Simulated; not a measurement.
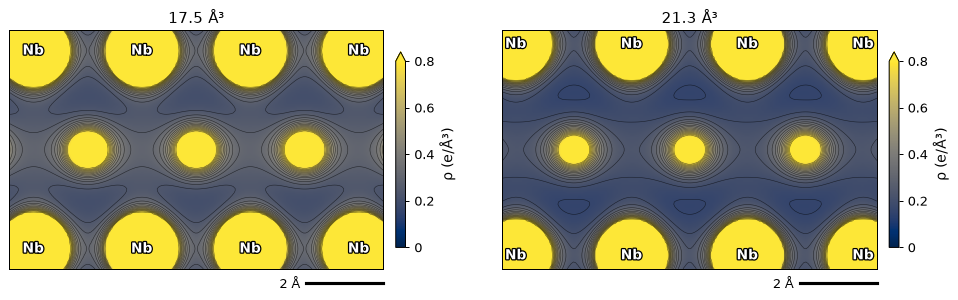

Nb. The valence charge density (pseudo) of cells scaled evenly to different volumes (given per atom above each panel), on the (010) plane of each (indices in the axes of the cell below), at one length scale and on one colour scale.

A generated structure, not necessarily the stable one.

Level of theory: DFT, RPBE, plane waves (420 eV) with PAW, scalar-relativistic.

Core electrons are frozen (PAW), and the valence fields are smoothed inside the atomic spheres.

The largest cell:

```
Nb
1.0
     2.99828    0.00000    0.00000
    -1.49914    2.59659    0.00000
     0.00000    0.00000    5.47404
Nb
2
Direct
  0.33333 0.66667 0.25000
  0.66667 0.33333 0.75000
```

| volume (Å³/atom) | Nb–Nb contact in the plane (Å) | ρ at its midpoint (e/Å³) | pressure (GPa) | 
| --- | --- | --- | --- |
| 17.50 | 2.808 | 0.319 | 14.9 | 
| 19.03 | 2.887 | ? | ? | 
| 21.31 | 2.998 | 0.246 | −14.1 | 

Question: Estimate the missing row, and compare with the calculation.

Answer: Over the known rows ln ρ falls by 1.37 per Å of Nb–Nb distance (the line through the two), which gives 0.286 e/Å³ at 2.887 Å; the calculation gives 0.285 e/Å³. For the pressure, a straight line in volume between the neighbouring rows gives 3.3 GPa; the calculation gives −0.1, lower because pressure rises ever faster on compression.

Timing: 3 timed runs behind this (RPBE equation of state; inputs of 2 atoms) needed 0.97 to 1.1 s of wall time each, on 2 threads of AMD EPYC 9R45 (Zen 5). The hosts were shared, and the program was a development build.
